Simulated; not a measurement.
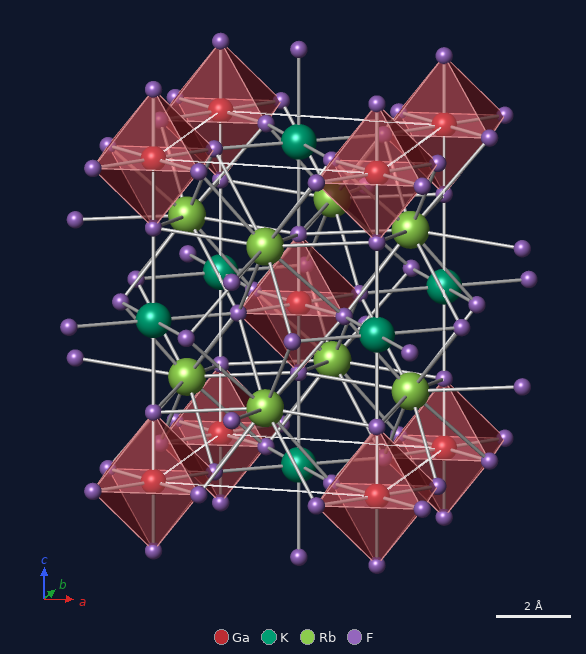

Polyhedral representation of a periodic structure, projected slightly off an axis. The edges of the conventional unit cell are marked. A few atoms beyond the faces are included. Cell: a = 6.33 Å, b = 6.33 Å, c = 8.97 Å, α = 90.00°, β = 90.00°, γ = 90.00°.

The picture shows a generated cell, made by putting these elements into a known structure type (the compound may or may not exist in this form); the geometry isn't optimised. It went into a calculation with the program.

**Give a description of the structure.**

Chemical formula KRb2GaF6. The atoms follow space group I4/m (No. 87); the Bravais lattice is body-centred tetragonal. In the cell are 2 K, 4 Rb, 2 Ga, 12 F, which makes 2 formula units. The polyhedra are GaF6 octahedra; they share no atoms with one another. Ga is coordinated by six F in a distorted octahedral arrangement at about 1.9 to 2.1 Å. K is linked to six F in an octahedral arrangement at about 2.5 to 2.6 Å. Rb bonds to twelve F at about 3.0 to 3.4 Å. Each F has four Rb, one Ga and one K in a distorted octahedral arrangement (about 3.0 to 3.4 Å to Rb, 1.9 to 2.1 Å to Ga, 2.5 to 2.6 Å to K). With all bonds counted the structure is a three-dimensional framework. Leaving out the bonds to K and Rb, what remains is separate GaF6 groups.

Method used: DFT, PAW plane waves, PBEsol. It ran with an energy cutoff of 420 eV, k-points about 0.23 Å⁻¹ apart, Fermi-Dirac smearing of 0.1 eV, no spin polarisation.

**Is the electronic structure metallic or gapped?**

An insulator at this level, with a gap of 5.32 eV on the k-mesh.

**Give the Bader charge of each element.**

K +0.87 e; Rb +0.90 e; Ga +2.02 e; F -0.78 e.

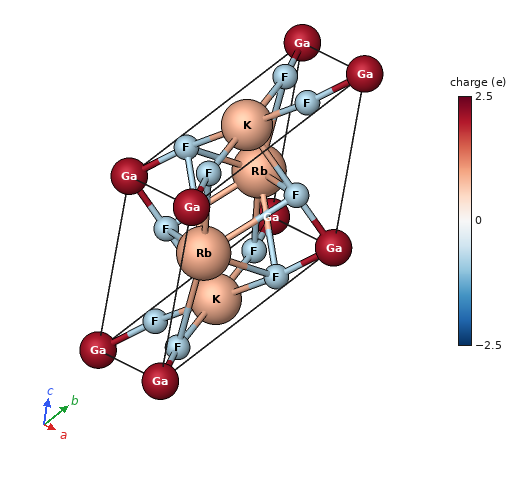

The atoms coloured by those charges. The run's cell of 10 atoms is drawn, so axes and origin can differ from the first picture.

**Is the structure in equilibrium?**

No. The largest force is 1.48 eV/Å, on F. The pressure is -4.4 GPa, so the cell would contract.

Time and hardware: the run behind this (10 atoms in its input) needed 61 s (wall time) on one thread (processor not recorded). The program was a development build.
